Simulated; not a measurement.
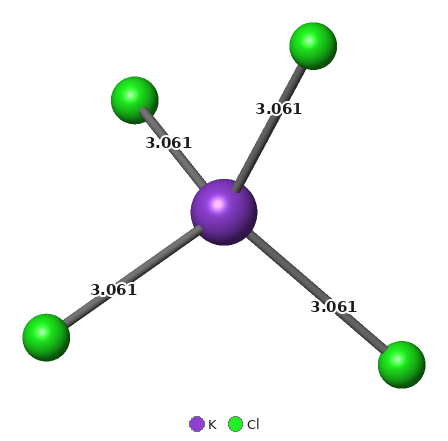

The surroundings of site K1 (at 0.250, 0.250, 0.750) in KCl (F-43m), with bond lengths in Å.

The cell is taken from the geometry relaxed with DFT PBE, scalar-relativistic, plane waves, PAW; the starting structure was generated, so it need not be a known form of this composition.

```yaml
crystal:
  lattice:
    - [7.06982, 0.00000, 0.00000]
    - [0.00000, 7.06982, 0.00000]
    - [0.00000, 0.00000, 7.06982]
  atoms:
    - { symbol: K, position: [0.25000, 0.25000, 0.75000] }
    - { symbol: Cl, position: [0.50000, 0.00000, 0.00000] }
    - { symbol: K, position: [0.25000, 0.75000, 0.25000] }
    - { symbol: Cl, position: [0.50000, 0.50000, 0.50000] }
    - { symbol: K, position: [0.75000, 0.25000, 0.25000] }
    - { symbol: Cl, position: [0.00000, 0.00000, 0.50000] }
    - { symbol: K, position: [0.75000, 0.75000, 0.75000] }
    - { symbol: Cl, position: [0.00000, 0.50000, 0.00000] }
```

Bond valence s = exp((R0 − d)/b), R0 fitted to published crystal structures with b = 0.37 Å; R0 in Å: K+–Cl 2.509.

Calculate the bond-valence sum of K1 from the bonds drawn.

4 × 0.225 = 0.90 v.u., against a formal valence of 1: underbonded (bonds long for this ion) by 0.10.

And over the whole structure?

| site | x, y, z | formal valence | bond-valence sum | difference |
| --- | --- | --- | --- | --- |
| K1 | 0.250, 0.250, 0.750 | +1 | 0.90 | -0.10 |
| Cl1 | 0.500, 0.000, 0.000 | −1 | 0.90 | -0.10 |

These sums include all anions within 5 Å. The global instability index (root mean square of the differences over all atoms) is 0.10 v.u.: moderate strain, common in real structures. Cells relaxed with PBE tend to have slightly long bonds, which would lower such sums; a cell held at other lengths needn't follow.

Time and hardware: the PBE elastic-constant run behind this (2 atoms in its input) took 76 s of wall time on one thread of Arm Neoverse V1, with a peak memory of 0.41 GiB. Launch command: `dft run input.yaml --threads 1 --pin off --max-ram 2048MiB --backend cpu --events-out ev --progress --plain --runs-dir out`. The host was shared, so the time is rough. The program was a development build.
